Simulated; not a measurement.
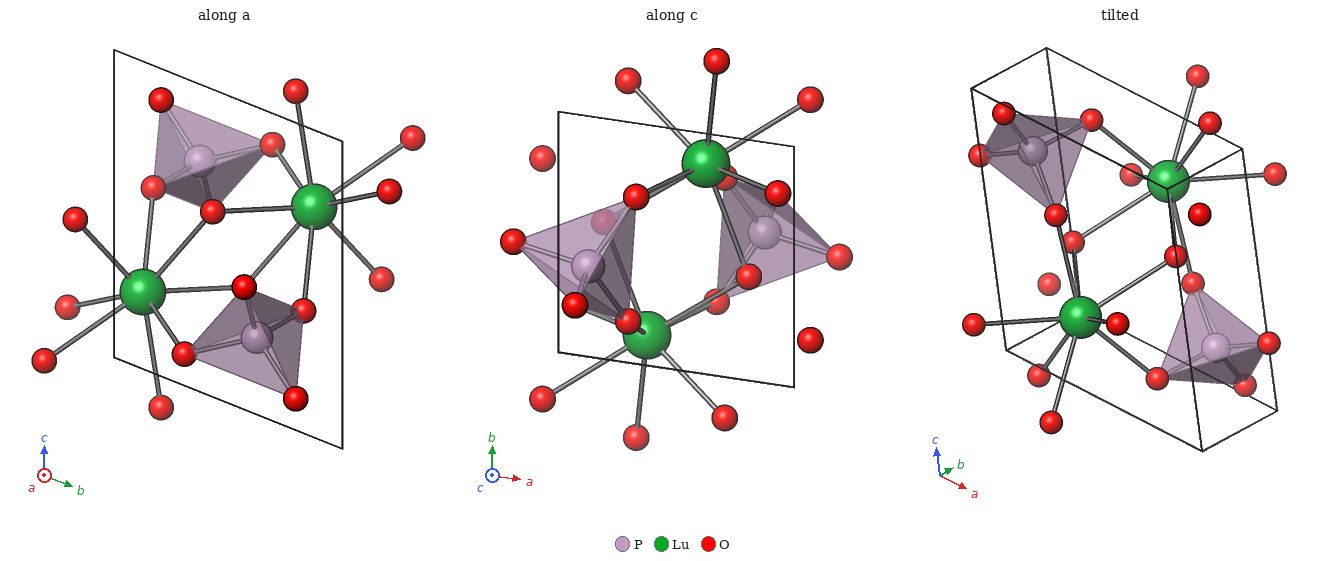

Shown here is a polyhedral view of the crystal, taken along the a axis, along the c axis and slightly off an axis. The outline marks the conventional unit cell. A few atoms beyond the faces are included.

Sticks mark Lu–O up to 2.92 Å, O–P up to 2.01 Å (cut-off distances).

The composition is LuPO$_{4}$.

Q: What lies around Lu?

A: Each Lu has eight O.

Q: What kind of network do the bonds form?

A: The bonds build a three-dimensional framework.

Q: What polyhedra appear, and what do they share?

A: The polyhedra are PO4 tetrahedra; they share no atoms with one another.

The model was built from a structure type known for this compound. The cell was then strained or its atoms displaced on purpose. It went into a calculation with the program.

At this level of theory the cell isn't at rest (force components up to 0.7 eV/Å), so its distances can differ from those at equilibrium, the more so the softer the solid.

The PBE single point behind this (12 atoms in its input) took 41 s of wall time on 4 threads of Intel Xeon Platinum 8259CL (Skylake/Cascade Lake), with a peak memory of 1.7 GiB. The host was shared with other jobs. The program was a development build.
